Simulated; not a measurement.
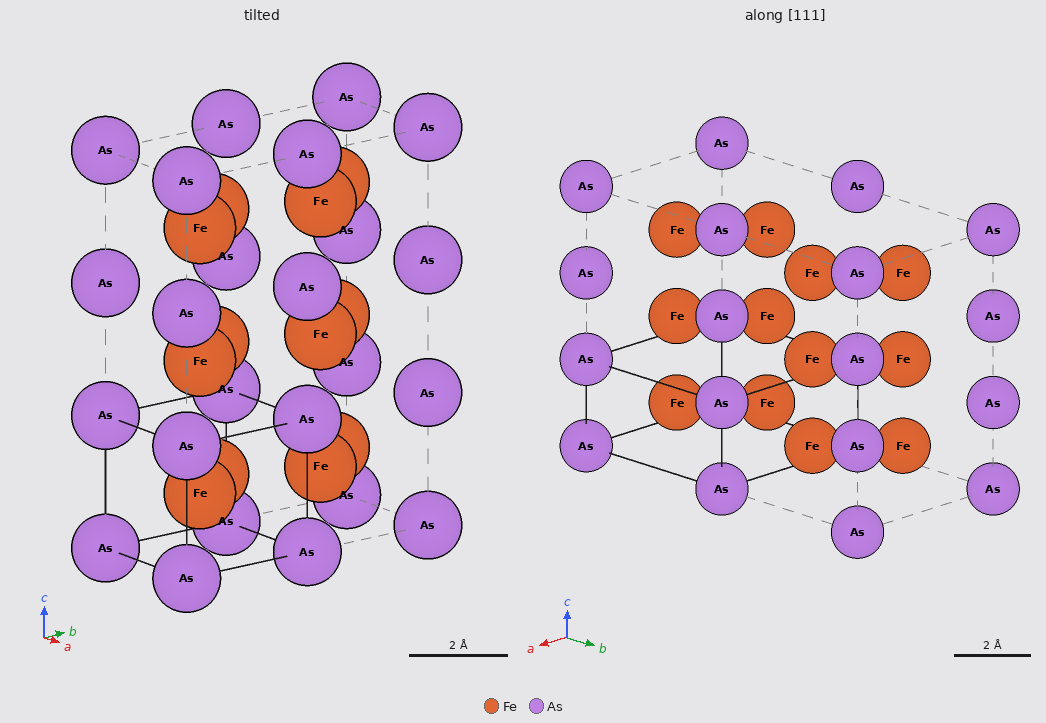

Shown here is a spheres-only view of the crystal, taken slightly off an axis and along [111]. A 1×2×3 array of cells is drawn; the conventional unit cell has the solid edges. Cell: a = 4.155 Å, b = 4.155 Å, c = 2.750 Å, α = 90.00°, β = 90.00°, γ = 120.00°.

- Its composition is Fe2As.
- Its lattice is primitive hexagonal, its space group P6/mmm (No. 191).
- This arrangement goes by the name AlB₂ type.
- The cell comprises 1 formula unit: 2 Fe, 1 As.

The structure comes from a textbook structure type filled with these elements (whether it is the usual form wasn't checked). The geometry was optimised with the program, DFT PBE, scalar-relativistic, plane waves, PAW.

Run time: the PBE cell relaxation behind this (3 atoms in its input) took 2.5 min (wall time) on one thread of Intel Xeon 6975P-C (Granite Rapids), with a peak memory of 0.66 GiB. The host was shared with other jobs. The program was a development build.
